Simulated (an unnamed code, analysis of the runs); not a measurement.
# Conductance against length: (CH2)3 chain with nitrile ends, between Au (111) faces with adatoms, and longer members, part 2 of 5

Wanted: G and thermopower along the series, and a fit against length.

unnamed code; DFT PBE, plane waves, PAW; relaxation of a junction, electrodes held but for their tips (the session's first sound run).

So far. Step 2 (Relaxing the junction, 60 atoms, molecule alkane C3 …): The largest force component on a free atom ends at 0.033 eV/Å, under the limit of 0.05. The apex atoms end 10.65 Å apart, and their nearest bridge atoms lie at 2.10 Å (Au–N) and 2.10 Å (Au–N).

### Step 3. Transmission between the leads, 60 atoms, molecule alkane C3, nitrile ends, units 3

This step: DFT PBE, plane waves, PAW; transmission of a junction between electrodes (unnamed code).

The cell is now read as a scatterer between two semi-infinite leads, named by two sites one period apart. The scattering states in its self-consistent potential are matched to the leads' states at each energy. A mesh across the current samples the surface zone of the faces.

Contents of input.yaml:

```yaml
crystal:
  lattice:
    - [8.8246926292, 0.0, 0.0]
    - [4.4123463146, 7.6424079975, 0.0]
    - [0.0, 0.0, 24.5789755683]
  atoms:
    - { symbol: Au, position: [0.8333333335, 0.833333333, 0.0] }
    - { symbol: Au, position: [0.833333333, 0.166666667, 0.0] }
    - { symbol: Au, position: [0.833333333, 0.5, 0.0] }
    - { symbol: Au, position: [0.166666667, 0.833333333, 0.0] }
    - { symbol: Au, position: [0.1666666665, 0.166666667, 0.0] }
    - { symbol: Au, position: [0.166666667, 0.5, 0.0] }
    - { symbol: Au, position: [0.5, 0.833333333, 0.0] }
    - { symbol: Au, position: [0.5, 0.166666667, 0.0] }
    - { symbol: Au, position: [0.5, 0.5, 0.0] }
    - { symbol: Au, position: [0.9444444445, 0.944444444, 0.09771673] }
    - { symbol: Au, position: [0.944444444, 0.277777778, 0.09771673] }
    - { symbol: Au, position: [0.9444444445, 0.611111111, 0.09771673] }
    - { symbol: Au, position: [0.277777778, 0.944444444, 0.09771673] }
    - { symbol: Au, position: [0.277777778, 0.277777778, 0.09771673] }
    - { symbol: Au, position: [0.277777778, 0.611111111, 0.09771673] }
    - { symbol: Au, position: [0.6111111115, 0.944444444, 0.09771673] }
    - { symbol: Au, position: [0.611111111, 0.277777778, 0.09771673] }
    - { symbol: Au, position: [0.611111111, 0.611111111, 0.09771673] }
    - { symbol: Au, position: [0.0555555555, 0.055555556, 0.19543346] }
    - { symbol: Au, position: [0.0555555555, 0.388888889, 0.19543346] }
    - { symbol: Au, position: [0.055555556, 0.722222222, 0.19543346] }
    - { symbol: Au, position: [0.3888888885, 0.055555556, 0.19543346] }
    - { symbol: Au, position: [0.388888889, 0.388888889, 0.19543346] }
    - { symbol: Au, position: [0.388888889, 0.722222222, 0.19543346] }
    - { symbol: Au, position: [0.722222222, 0.055555556, 0.19543346] }
    - { symbol: Au, position: [0.722222222, 0.388888889, 0.19543346] }
    - { symbol: Au, position: [0.722222222, 0.722222222, 0.19543346] }
    - { symbol: Au, position: [0.4927485719, 0.4966816779, 0.283435013] }
    - { symbol: "N", position: [0.5629151497, 0.5084559775, 0.3641260232] }
    - { symbol: C, position: [0.6482095766, 0.5065354258, 0.400443803] }
    - { symbol: C, position: [0.7473239693, 0.5034615388, 0.4479454897] }
    - { symbol: C, position: [0.6521637448, 0.5, 0.5] }
    - { symbol: C, position: [0.7507855081, 0.4965384612, 0.5520545103] }
    - { symbol: C, position: [0.6547450023, 0.4934645742, 0.599556197] }
    - { symbol: "N", position: [0.5713711272, 0.4915440225, 0.6358739768] }
    - { symbol: H, position: [0.763646294, 0.6192632877, 0.4469048336] }
    - { symbol: H, position: [0.8792320292, 0.3877369908, 0.4454232974] }
    - { symbol: H, position: [0.6356104411, 0.3847262581, 0.4992763509] }
    - { symbol: H, position: [0.5203366992, 0.6152737419, 0.5007236491] }
    - { symbol: H, position: [0.8829095818, 0.3807367123, 0.5530951664] }
    - { symbol: H, position: [0.76696902, 0.6122630092, 0.5545767026] }
    - { symbol: Au, position: [0.4894302498, 0.5033183221, 0.716564987] }
    - { symbol: Au, position: [0.277777778, 0.277777778, 0.80456654] }
    - { symbol: Au, position: [0.277777778, 0.611111111, 0.80456654] }
    - { symbol: Au, position: [0.277777778, 0.944444444, 0.80456654] }
    - { symbol: Au, position: [0.611111111, 0.277777778, 0.80456654] }
    - { symbol: Au, position: [0.611111111, 0.611111111, 0.80456654] }
    - { symbol: Au, position: [0.6111111115, 0.944444444, 0.80456654] }
    - { symbol: Au, position: [0.944444444, 0.277777778, 0.80456654] }
    - { symbol: Au, position: [0.9444444445, 0.611111111, 0.80456654] }
    - { symbol: Au, position: [0.9444444445, 0.944444444, 0.80456654] }
    - { symbol: Au, position: [0.388888889, 0.388888889, 0.90228327] }
    - { symbol: Au, position: [0.388888889, 0.722222222, 0.90228327] }
    - { symbol: Au, position: [0.3888888885, 0.055555556, 0.90228327] }
    - { symbol: Au, position: [0.722222222, 0.388888889, 0.90228327] }
    - { symbol: Au, position: [0.722222222, 0.722222222, 0.90228327] }
    - { symbol: Au, position: [0.722222222, 0.055555556, 0.90228327] }
    - { symbol: Au, position: [0.0555555555, 0.388888889, 0.90228327] }
    - { symbol: Au, position: [0.055555556, 0.722222222, 0.90228327] }
    - { symbol: Au, position: [0.0555555555, 0.055555556, 0.90228327] }
kpoints:
  mp_grid: { grid: [4, 4, 1] }
scf:
  occupations: { method: fermi_dirac, width: 0.1 }
hamiltonian:
  xc: pbe
output:
  transmission: { leads: [[51, 8]], e_range: [-0.7, 0.7], de: 0.035, kmesh: [4, 4] }
  dos: { projected: true, e_range: [-5, 4] }
  write_potential: true
  write_density: true
  volumetric_format: npy
```

Run with:

```bash
$ dft run input.yaml --threads 16 --pin off --max-ram 61440MiB --backend cuda --events-out ev --progress --plain --runs-dir out --max-vram 78GiB
```

Numbers of over 12 decimals in the logs are rounded to 6 here.

What it wrote:

```text
[...]
Crystal: 60 atoms, lattice volume = 1657.653 Å³
Basis set: ecut = 420 eV, 32381 PW (Γ)
Bands: 558, of which v1, the nominal top of the filled ones, is band 465 counted from 1 (464 counted from 0)
Symmetry: 2 space group operations
[...]
k-points: 7 of 16 (time reversal used)
[...]
SCF iter   1: F=—  HF=-620129.794778 eV  |F-HF|=—  |Δ(HF+E_count)|=         —  Δρ=3.65e-3  dr2=2.60e0  ethr=1.77e-3  ⟨swp⟩=6.0  Hψ=14592  notcnv=0  defer=159
[...]
SCF iter   9: F=-620129.233358 eV  HF=-620129.233358 eV  |F-HF|=2.13e-8  |Δ(HF+E_count)|=   8.56e-8  Δρ=1.43e-6  dr2=5.83e-8  ethr=1.08e-11  ⟨swp⟩=12.3  Hψ=15649  notcnv=0
SCF 1 converged in 9 iterations: F = -620129.233358 eV  dr2 = 5.83e-8
[...]
transmission: 37 of 370 steps passed
transmission: 77 of 370 steps passed
[...]
transmission: 333 of 370 steps passed
[...]
SCF converged after 9 iterations
[...]
--- Transmission ---
  basis      : 595 plane waves across, 37 finite elements along
  points     : 10, standing for a mesh of 4 x 4
  on the GPU : 10 of these points
  filling    : by the input's occupations and mesh, since the crystals that have channels conduct as metals do. If one of these is a semiconductor, that mesh has misplaced its level
  energies   : 41 from -0.700000 to 0.700000 eV about the Fermi level, 0.035000 eV apart; the leads are filled to 0.000000 eV, and channels, transmission and decay are at 0.000000 eV
  crystal 0  : Au9, at the sites [51, 8], period 2.4018 Å, over 12.01 Å; its Hamiltonian steps by up to 43.2 meV: too much for a lead, lay more layers or, if its atoms are ordered, name the step of that order
    offset         : up to 0.0000 Å between an atom of the period and one for which it stands
    filled         : 46.6 meV under the level at which it is neutral
    channels       : 7.687500e0 a spin
    conductance    : 8.7898e14 S/m² at 300 K; may be off by some 0.0 % by where its bands' edges are placed, 11.7 % from the k-mesh, 0.0 % from the distance to neutral
  junction   : crystal 0 to crystal 0, 0.50 to 22.68 Å
    transmission   : 1.300936e-3 a spin
    conductance    : 1.5625e11 S/m² at 300 K (1.3263e11 on every other point, 1.5616e11 on every other energy)
    error estimate : 0.1 % from the energy spacing and 111.7 % from band edges of the leads and from resonances (wavevectors taken as independent; lower de), 28.6 % from the k-mesh, 51.5 % from the steps of its leads' Hamiltonians or their offsets (lay more layers), 13.7 % from the distance to neutral
    resistance     : 6.3989e0 Ω µm² beyond half of each lead's own
```

It took 3.5 min on 1 × NVIDIA GB200 with 16 threads of Arm Neoverse V2, shared host; peak memory 15 GiB.

This step gave:

* energy at zero smearing: -620128.9755 eV
* transmission at the Fermi level: 0.001301
* step of the lead's Hamiltonian: 43.2 meV
* conductance: 0.001360 G₀
* conductance of the bulk lead, a 3×3 cell, mean over the mesh: 7.651 G₀
* channels of the bulk lead, one spin, mean over the mesh: 7.688

Table of transmission, one spin by energy, zero at the Fermi level:

```
energy (eV)  transmission, one spin
     -0.700                  3.0e-4
     -0.595                  3.7e-4
     -0.490                  5.1e-4
     -0.385                  5.5e-4
     -0.315                  5.8e-4
     -0.210                  8.0e-4
     -0.105                 0.00103
      0.000                 0.00130
      0.105                 0.00184
      0.210                 0.00276
      0.280                 0.00384
      0.315                 0.00296
      0.385                 0.00299
      0.490                 0.00420
      0.595                 0.00623
      0.700                  0.0103
```

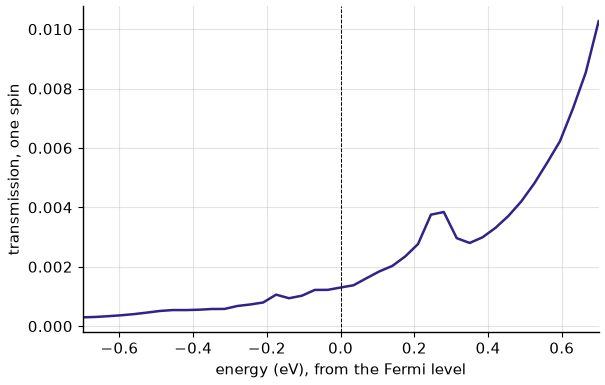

Transmission, one spin against energy.

Open channels of the lead, one spin against energy, zero at the Fermi level:

```
energy (eV)  open channels of the lead, one spin
     -0.700                                 5.69
     -0.595                                 5.81
     -0.490                                 5.81
     -0.385                                 6.56
     -0.315                                 6.44
     -0.210                                 7.69
     -0.105                                 7.69
      0.000                                 7.69
      0.105                                 7.44
      0.210                                 7.69
      0.315                                 7.31
      0.385                                 7.31
      0.490                                 7.31
      0.595                                 7.31
      0.700                                 7.31
```

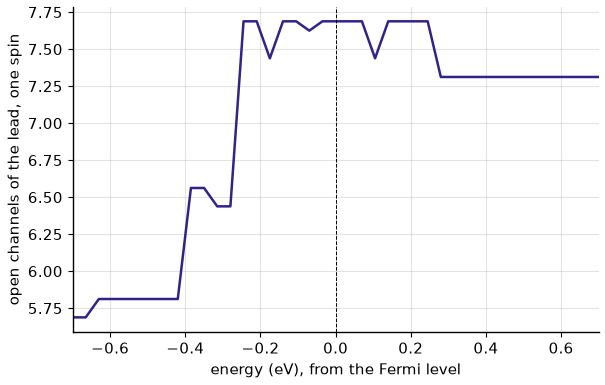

Open channels of the lead, one spin against energy.

Planar mean of the electrostatic potential energy, less the Fermi level against z:

```
z (Å)  planar mean of the electrostatic potential energy, less the Fermi level (eV)
    0                                                                         -16.2
    1                                                                       -0.0595
    2                                                                         -12.5
    3                                                                         -8.27
    4                                                                         -3.11
    5                                                                         -15.0
    6                                                                          2.45
    7                                                                          2.35
    8                                                                          3.64
    9                                                                          2.24
   10                                                                          1.57
   11                                                                         0.445
   12                                                                         0.814
   13                                                                          1.40
   14                                                                          1.38
   15                                                                          1.86
   16                                                                          2.96
   17                                                                          2.98
   18                                                                          2.62
   19                                                                         -3.30
   20                                                                         -14.8
   21                                                                         0.904
   22                                                                         -15.5
   23                                                                         -2.85
   24                                                                         -8.66
```

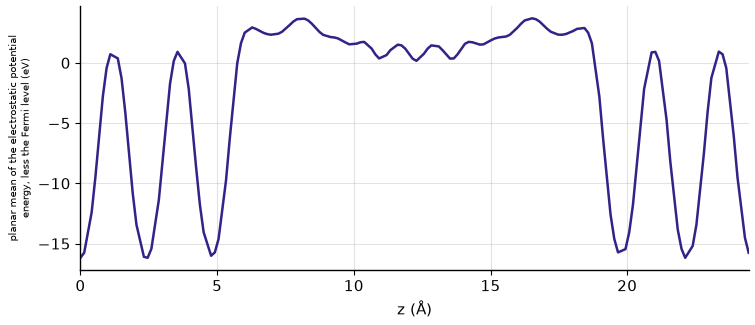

Planar mean of the electrostatic potential energy, less the Fermi level against z.

By hand: the program gives 1.5625 × 10^11 S/m² over the cell's cross-section of 67.44 Å² = 6.744 × 10^-19 m², so one cell conducts 1.054 × 10^-7 S. Divided by G0 = 2e²/h = 7.748 × 10^-5 S this is 0.00136 G0, a resistance of 9490 kΩ.

The conductance is 0.00136 G₀. The value hangs on where a semilocal functional puts the molecule's levels, which is known only roughly. The lead's Hamiltonian steps by 43.2 meV, which the program calls too much for a lead. The largest term of the program's error estimate is 112 %, from band edges of the leads and from resonances.

### Step 4. Landauer integrals, 60 atoms

This step: Landauer integrals over the computed T(E), interpolated linearly between its energies (analysis of the runs above).

Conductance and thermopower are moments of T(E) over the thermal window; sliding the window along E stands for a gate that leaves T(E) rigid.

This step gave:

* conductance at 300 K, interpolated from T(E): 0.001332 G₀
* thermopower at 300 K: -17.41 μV/K
* Lorenz number over L0: 1.057

T(E) held rigid; rough near sharp steps of T(E). Conductance at 300 K against shift of the leads' level:

```
shift of the leads' level (eV)  conductance at 300 K (G₀)
                        -0.350                     5.8e-4
                        -0.300                     6.4e-4
                        -0.250                     7.4e-4
                        -0.200                     8.7e-4
                        -0.150                     9.8e-4
                        -0.100                    0.00108
                        -0.050                    0.00121
                         0.000                    0.00133
                         0.050                    0.00153
                         0.100                    0.00182
                         0.150                    0.00221
                         0.200                    0.00276
                         0.250                    0.00331
                         0.300                    0.00328
                         0.350                    0.00308
```

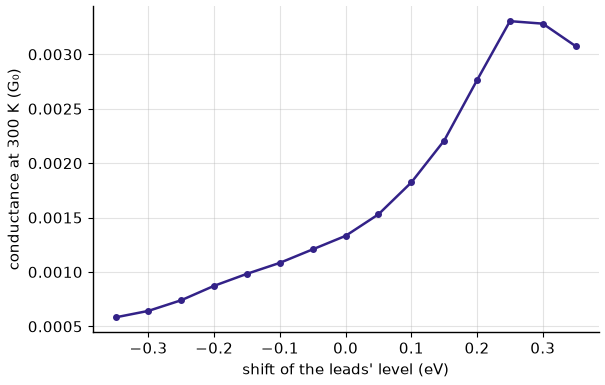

Conductance at 300 K, plotted against shift of the leads' level.

T(E) held rigid; rough near sharp steps of T(E). The thermopower at 300 K by shift of the leads' level:

```
shift of the leads' level (eV)  thermopower at 300 K (μV/K)
                        -0.350                        -11.1
                        -0.300                        -18.2
                        -0.250                        -22.4
                        -0.200                        -21.5
                        -0.150                        -14.5
                        -0.100                        -16.0
                        -0.050                        -14.8
                         0.000                        -17.4
                         0.050                        -23.9
                         0.100                        -27.1
                         0.150                        -30.4
                         0.200                        -30.0
                         0.250                        -12.4
                         0.300                         6.99
                         0.350                        0.326
```

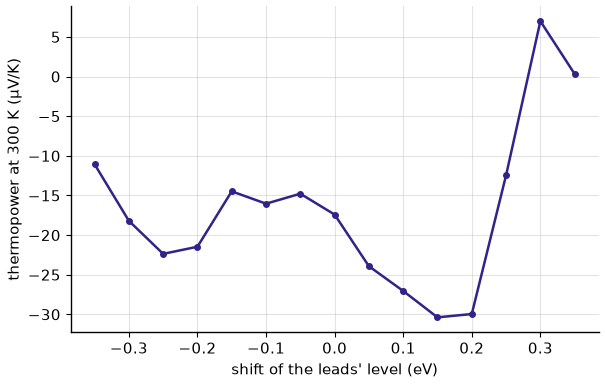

Thermopower at 300 K against shift of the leads' level.

The two levels move by half the bias each and T(E) is held rigid. Table of current from the zero-bias T(E) by bias:

```
bias (V)  current from the zero-bias T(E) (μA)
   0.000                                     0
   0.100                                0.0104
   0.200                                0.0213
   0.300                                0.0331
   0.400                                0.0463
   0.500                                0.0612
   0.600                                0.0769
   0.700                                0.0915
   0.800                                 0.106
```

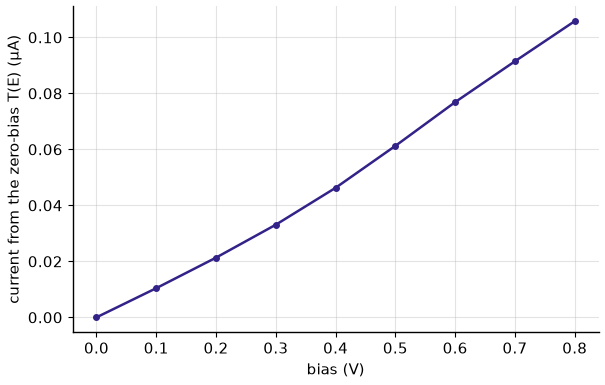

Current from the zero-bias T(E), plotted against bias.

By hand, Mott's formula: S = −(π²k²T/3e) d ln T/dE, and π²k²T/3e = 7.33 μV/K × eV at 300 K. The computed T is 0.00122 at -0.070 eV and 0.00161 at +0.070 eV, so d ln T/dE ≈ 1.99 per eV and S ≈ -14.6 μV/K, against -17.4 from the integrals.

The thermopower is -17.4 μV/K. The Lorenz ratio is 1.06, where the Wiedemann-Franz law gives 1. These values rest on a semilocal level alignment and on the mesh across the current. Moving the level by up to 0.1 eV either way gives -27 to -15 μV/K.

(Continued in part 3 of 5.)

[Logs are printed without paths, hosts, clocks, repeated set-up lines and the standing remarks that a program may print on its own settings, such as how far it seeks lower states.]

[Hosts, paths, dates, database ids (printed as entryN), source tags and the programs' standing remarks are cut or masked in the printed files.]
